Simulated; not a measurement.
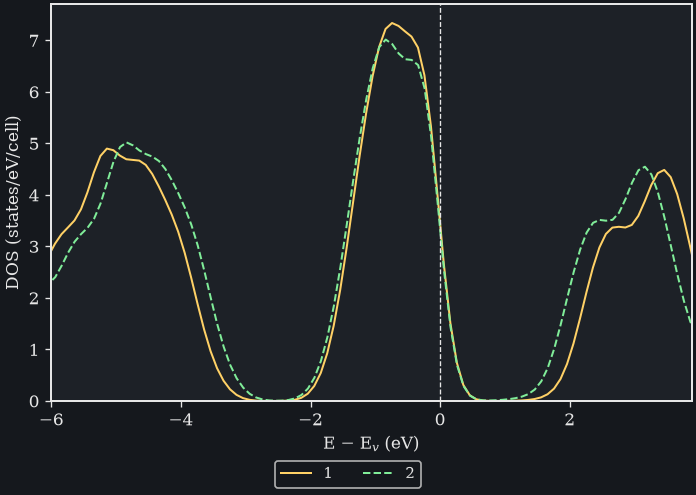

Total densities of states of ScCuO₂, space group P-1, 4 atoms in the cell, relaxed with r2SCAN, then under −3.13 % shear xy strain (a = 5.25 Å, b = 5.26 Å, c = 5.26 Å, α = 35.65°, β = 34.72°, γ = 35.19°), by two methods on the same cell. The DOS curves are built from the levels of the k mesh with Gaussians 0.55 eV wide, which also blur the band edges; ripples of that width can come from the mesh. Each is counted from its own valence-band top.

Which curve is which? The methods: r2SCAN, PBE.

Answer. 1 is r2SCAN; 2 is PBE. r2SCAN gives a gap of 1.31 eV and PBE gives a gap of 0.88 eV.

Settings. r2SCAN: built-in PAW set, no spin polarisation, no spin-orbit coupling, 10×10×10 k mesh, 500 eV cutoff, fixed occupations. PBE: built-in PAW set, no spin polarisation, no spin-orbit coupling, 10×10×10 k mesh, 420 eV cutoff, Fermi-Dirac smearing of 0.02 eV.

Gaps are the smallest over all k points computed. The cell is at 0 GPa in r2SCAN and 4 GPa in PBE. LDA, GGA and most meta-GGA functionals understate gaps. The cell was built by a generator and needn't be a form met in nature. r2SCAN: the PAW data sets were made with another functional.

Wall-clock times with 4 atoms in the input: PBE single point, 7.2 s; r2SCAN single point, 13 s. They ran on 4 threads (processor not recorded). Launch command: `dft run input.yaml --threads 4 --pin off --max-ram 3686MiB --backend cpu --events-out ev --progress --plain --runs-dir out`. Each time covers all that its run computed. The program was a development build.
